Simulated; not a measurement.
Rh (P6_3/mmc, No. 194): coordinates from a relaxation at fixed volume with DFT r2SCAN, scalar-relativistic, plane waves, PAW; the starting structure was generated, so it need not be a known form of this composition.

```cif
data_structure
_symmetry_space_group_name_H-M 'P6_3/mmc'
_symmetry_Int_Tables_number 194
_cell_length_a 2.7274
_cell_length_b 2.7274
_cell_length_c 4.3776
_cell_angle_alpha 90.000
_cell_angle_beta 90.000
_cell_angle_gamma 120.000
_cell_volume 28.20
loop_
_atom_site_label
_atom_site_type_symbol
_atom_site_symmetry_multiplicity
_atom_site_Wyckoff_symbol
_atom_site_fract_x
_atom_site_fract_y
_atom_site_fract_z
_atom_site_occupancy
Rh1 Rh 2 d 0.33333 0.66667 0.75000 1
```

Question: What will a HAADF-like image along [211] show? Simulated incoherent Z contrast: every atom adds Z^1.7 spread by a probe of 0.50 Å full width; channelling and multiple scattering are left out. The probe carries 15 % of its weight in a tail 2.5 times as wide. The display is stretched by a gamma of 0.65; percentages refer to the linear signal. A slight drift was added.

Answer: The columns repeat on a centred rectangular net of 2.73 × 3.21 Å (plane group c2mm). All columns are alike (Rh). The shortest distance between visible columns is 0.54 Å in projection. Along the beam the structure repeats every 6.44 Å (by the cell; the image doesn't show it).

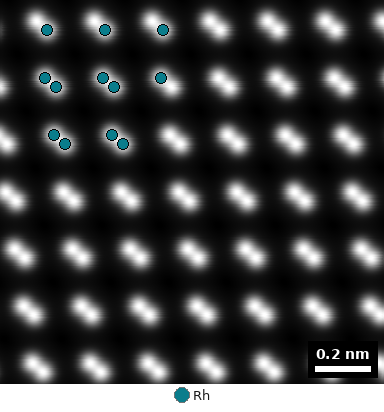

The simulated image, with the columns of the model marked in one corner.

Cost: the r2SCAN fixed-volume relaxation behind this (2 atoms in its input) took 25 s of wall time on 2 threads (processor not recorded). The program was a development build.
